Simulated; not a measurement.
RbLuS2 (space group R-3m, No. 166): the geometry relaxed with the program, DFT PBEsol, scalar-relativistic, plane waves, PAW.

```cif
data_structure
_symmetry_space_group_name_H-M 'P 1'
_symmetry_Int_Tables_number 1
_cell_length_a 3.9320
_cell_length_b 3.9320
_cell_length_c 22.6342
_cell_angle_alpha 90.000
_cell_angle_beta 90.000
_cell_angle_gamma 120.000
_cell_volume 303.06
loop_
_atom_site_label
_atom_site_type_symbol
_atom_site_fract_x
_atom_site_fract_y
_atom_site_fract_z
_atom_site_occupancy
Rb1 Rb 0.66667 0.33333 0.83333 1
Lu1 Lu 0.00000 0.00000 0.00000 1
S1 S 0.33333 0.66667 0.93641 1
S2 S 0.00000 0.00000 0.73025 1
Rb2 Rb 0.33333 0.66667 0.16667 1
Lu2 Lu 0.66667 0.33333 0.33333 1
S3 S 0.00000 0.00000 0.26975 1
S4 S 0.66667 0.33333 0.06359 1
Rb3 Rb 0.00000 0.00000 0.50000 1
Lu3 Lu 0.33333 0.66667 0.66667 1
S5 S 0.66667 0.33333 0.60308 1
S6 S 0.33333 0.66667 0.39692 1
```

Describe how the polyhedra about Lu are linked (bonds: Lu–S below 3 Å).

Lu: LuS6 octahedron, sharing edges with six neighbours.

They form layers of edge-sharing octahedra parallel to (001). Their corner atoms also have Rb as close neighbours (those links are not drawn).

Centre to centre across a shared edge: 3.93 Å.

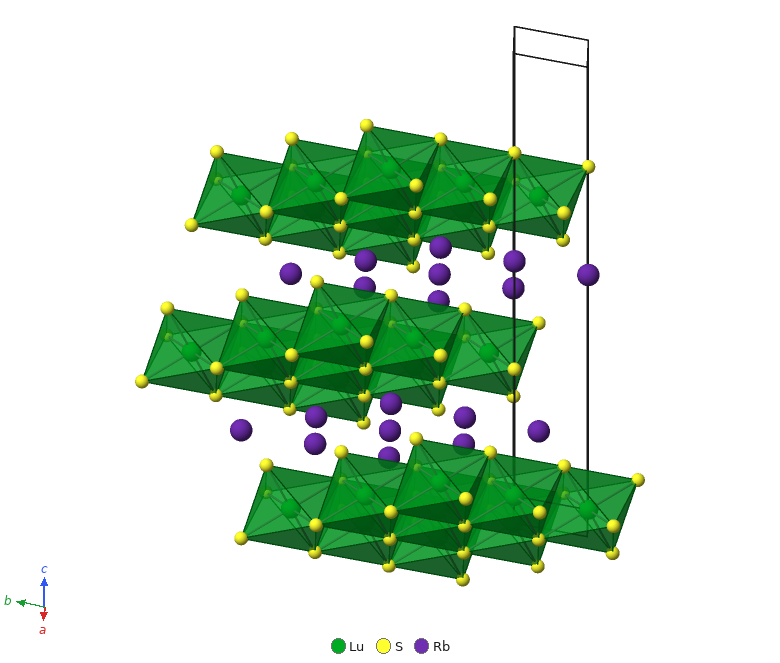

Polyhedra are drawn about Lu (bonds: Lu–S below 3 Å); other atoms are plain spheres.

Run time: the PBEsol cell relaxation behind this (4 atoms in its input) took 45 s of wall time on 4 threads (processor not recorded). The program was a development build.
